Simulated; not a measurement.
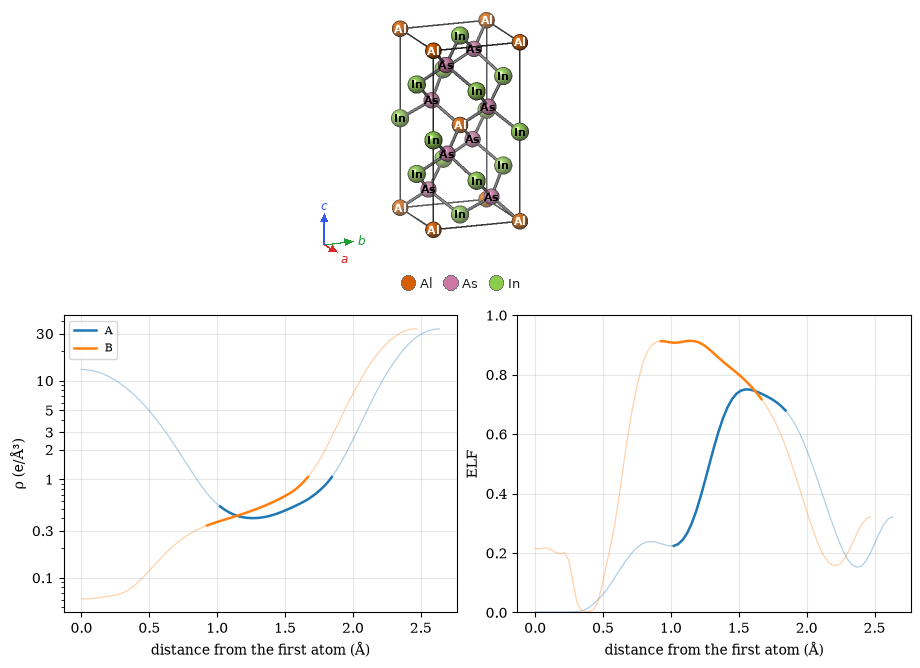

AlIn3As4. Valence pseudo-density and ELF along straight lines between neighbouring atoms. Thin, pale parts lie inside the atomic spheres. The structure is drawn too.

Space group I-42m; started from the ordered alloy on zincblende lattice prototype, which need not be the ambient phase.

Computed with an electronic-structure code, DFT, PBE with spin-orbit coupling, plane waves, PAW.

Core electrons are frozen (PAW), and the valence fields are smoothed inside the atomic spheres.

```yaml
crystal:
  lattice:
    - [5.99686, 0.00000, 0.00000]
    - [0.00000, 5.99686, 0.00000]
    - [0.00000, 0.00000, 11.97778]
  atoms:
    - { symbol: Al, position: [0.00000, 0.00000, 0.00000] }
    - { symbol: Al, position: [0.50000, 0.50000, 0.50000] }
    - { symbol: As, position: [0.23701, 0.23701, 0.11970] }
    - { symbol: As, position: [0.73701, 0.73701, 0.61970] }
    - { symbol: In, position: [0.00000, 0.50000, 0.25000] }
    - { symbol: In, position: [0.50000, 0.00000, 0.75000] }
    - { symbol: As, position: [0.26299, 0.73701, 0.38030] }
    - { symbol: As, position: [0.76299, 0.23701, 0.88030] }
    - { symbol: In, position: [0.00000, 0.00000, 0.50000] }
    - { symbol: In, position: [0.50000, 0.50000, 0.00000] }
    - { symbol: As, position: [0.26299, 0.26299, 0.61970] }
    - { symbol: As, position: [0.76299, 0.76299, 0.11970] }
    - { symbol: In, position: [0.50000, 0.00000, 0.25000] }
    - { symbol: In, position: [0.00000, 0.50000, 0.75000] }
    - { symbol: As, position: [0.73701, 0.26299, 0.38030] }
    - { symbol: As, position: [0.23701, 0.76299, 0.88030] }
```

Question: Which curve belongs to which contact (Al–As and In–As)? The first atom named is at distance zero.

Answer: Curve A: In–As (2.64 Å): ρ is about 0.41 e/Å³ halfway; the ELF peaks at about 0.75 between the atoms, as expected for localised, covalent bonding. Curve B: Al–As (2.47 Å): ρ is about 0.47 e/Å³ halfway; the ELF peaks at about 0.90 between the atoms: a covalent bond.

Time and hardware: the run behind this (8 atoms in its input) took 35 s of wall time on 4 threads of AMD EPYC 9R45 (Zen 5), with a peak memory of 2.9 GiB. Command: `dft run input.yaml --threads 4 --pin off --max-ram 6451MiB --backend cpu --events-out ev --progress --plain --runs-dir out`. The host was shared, so the time is rough. The program was a development build.
